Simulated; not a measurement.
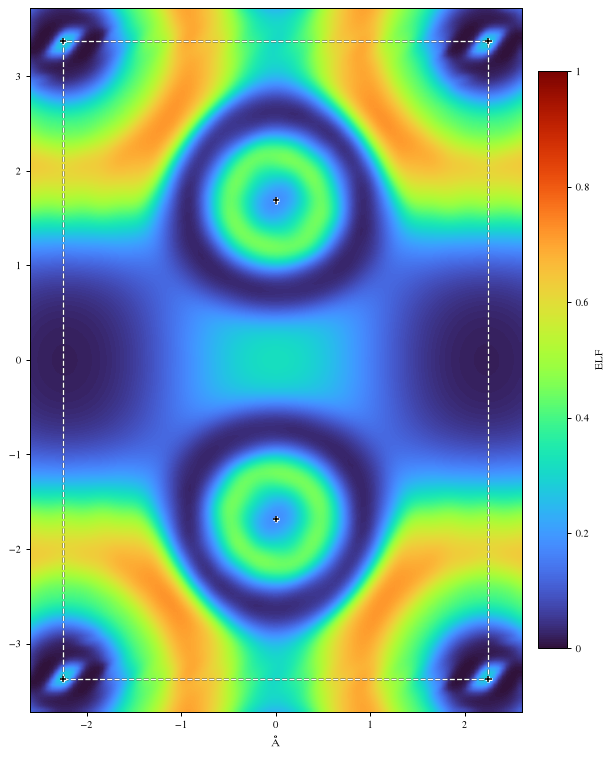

The ELF on a plane through atoms (crosses mark nuclei in the plane).

Theory: DFT, PBE, plane waves, PAW.

Candidates:
A. Mg2Ge, a = 4.50 Å, b = 4.50 Å, c = 6.74 Å, α = 90.00°, β = 90.00°, γ = 90.00°. Space group I4/mmm; started from the antifluorite prototype, which need not be the ambient phase; changed on purpose from its base cell (uniaxial z strain +5.9%).
B. LiF, a = 2.98 Å, b = 2.98 Å, c = 4.29 Å, α = 90.00°, β = 90.00°, γ = 90.00°. Space group I-4m2; started from the zincblende prototype, which need not be the ambient phase; changed on purpose from its base cell (biaxial xy strain -1.6%); computed pressure about 5 GPa in this cell.
C. BN, a = 2.47 Å, b = 2.47 Å, c = 5.93 Å, α = 90.00°, β = 90.00°, γ = 120.00°. Space group R-3m; started from the rocksalt prototype, which need not be the ambient phase; changed on purpose from its base cell (shear 111 strain -1.9%); computed pressure about 12 GPa in this cell.

### Which candidate gave the map?

Candidate A: Mg2Ge on the (100) plane of the conventional cell, which holds Ge and Mg. Mg–Ge (2.81 Å): the ELF peaks at about 0.70 in the valence shell of Ge, 1.4 Å from its nucleus, and is about 0.70 at the midpoint.

Time and hardware: 3 timed runs behind this (PBE single point; inputs of 2 to 3 atoms) needed 0.67 to 2 s of wall time each, on 4 threads (processor not recorded). Launch command: `dft run input.yaml --threads 4 --pin off --max-ram 3686MiB --backend cpu --events-out ev --progress --plain --runs-dir out`. The program was a development build.
